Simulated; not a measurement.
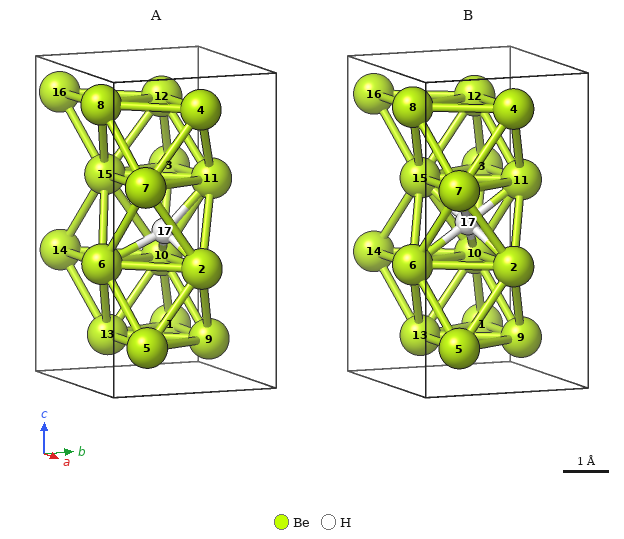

Two geometries of a defect cell of composition Be16H, drawn at one scale. One is the start of a relaxation, the other its converged end. Style: ball-and-stick. Shown: the cell of the calculation (origin shifted), slightly off an axis.

The calculation used DFT LDA, scalar-relativistic, plane waves, PAW. Settings: plane-wave cutoff 420 eV; k-point mesh 2 × 3 × 2; occupations fermi dirac; smearing width 0.1 eV; no spin polarisation; atoms relaxed in a fixed cell; force threshold 0.08 eV/Å; at most 25 steps.

Question: Which one is relaxed?

Answer: Structure A is the relaxed one. It is an interstitial H in hcp Be. The run prepares the start of a later molecular dynamics calculation, from a guessed geometry. After 10 accepted moves (11 points after the start) the energy has fallen by 0.116 eV per cell of the calculation. The largest force component goes from 0.43 to 0.038 eV/Å. The line search rejected the trial step at point 10 of the run, counted from 0. The forces were under the threshold at step 2 (counted from 0), but the run went on from there. The atom that moves furthest is H17 (0.28 Å along [1 3 −2]). By element the largest moves are H 0.28 Å, Be 0.11 Å. The cell stays as it was. Near-neighbour distances that change, for instance: Be15–H17 1.579 → 1.942 Å, Be7–H17 1.676 → 1.937 Å, Be2–H17 1.621 → 1.449 Å, Be10–Be15 2.229 → 2.371 Å. Among the angles between lasting bonds that change: Be2–H17–Be10 93.5° → 108.6°, Be2–H17–Be11 88.9° → 98.9°, Be10–H17–Be11 92.6° → 98.7°. The run took 23 s on 1 thread of Arm Neoverse V2 (shared host), peak memory 0.31 GiB.

Limits of the set-up: the k-point mesh may be coarse for a cell with partly filled bands; the periodic images lie only 4.0 Å apart, so the values are limited by the cell's size.
